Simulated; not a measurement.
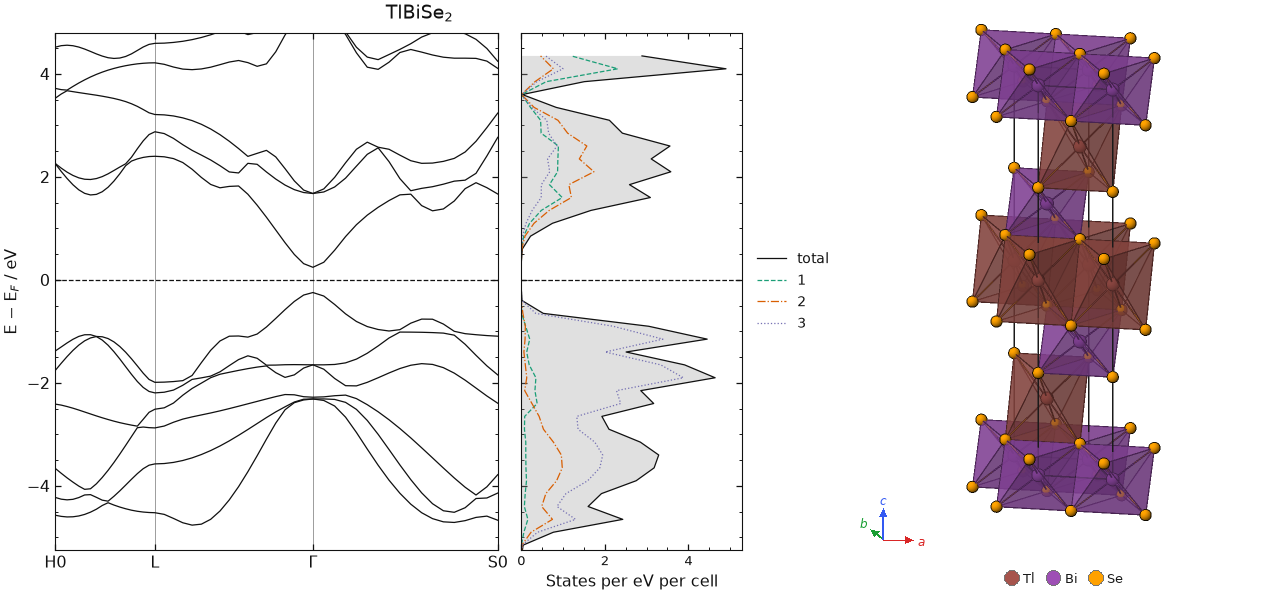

Band structure and density of states, beside the structure. Energies are counted from the Fermi level. The partial curves are projected on Löwdin-orthogonalised atomic shells.

Structure: TlBiSe2, space group R-3m (No. 166), 4 atoms in the cell.

Computed with an electronic-structure code: DFT with r2SCAN, PAW plane waves, no spin polarisation, 7×7×4 k mesh, 500 eV cutoff.

> The numbered curves are projections. Which is which? The candidates: Bi 6p, Se 4p, Tl 6p.

1 is Tl 6p; 2 is Bi 6p; 3 is Se 4p.

> Is there a gap? Give its size, its kind and where the band edges lie.

A semiconductor. The gap along this path is 0.49 eV and direct: both edges lie at Γ.

The structure was built from a prototype or by substitution, so it need not be a known phase. Spin-orbit coupling is left out, which matters for Bi and Tl.

Cost: the run behind this (4 atoms in its input) took 39 s (wall time) on one thread (processor not recorded). The program was a development build.
